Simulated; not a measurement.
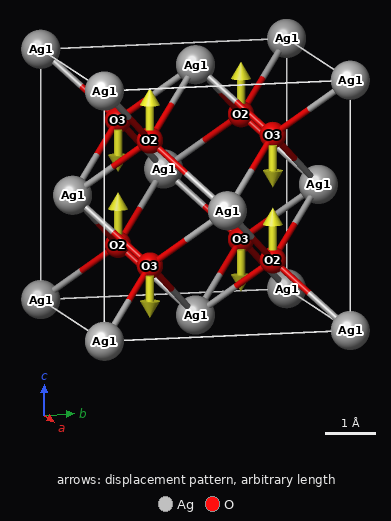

One vibrational mode of crystalline AgO2 (a generated structure) at the zone centre. The yellow arrows give the relative displacements of the atoms. A ball-and-stick model of the conventional cell (4 times the calculation's cell), seen slightly off an axis. Lengths and directions refer to the drawn axes.

Level of theory: DFT PBEsol, scalar-relativistic, plane waves, PAW. (plane-wave cutoff 420 eV; k-point mesh 14 × 14 × 14; occupations fermi dirac; smearing width 0.15 eV; no spin polarisation)

The frequencies depend somewhat on the k-mesh and the smearing.

> What mode is this, and where does it lie in the spectrum?

This is the T₂g mode (triply degenerate; one member of the set is drawn) at 170 cm⁻¹, the lowest optical level, Raman-active by symmetry. The Ag atoms stay at rest; atoms of one kind move against one another, with no net shift of their sublattice.

Limits of the set-up: an odd number of electrons was run without spin polarisation, which fails if the electron would localise.

Timing: the PBEsol phonon run behind this took 45 s of wall time on one thread (processor not recorded). The program was a development build.
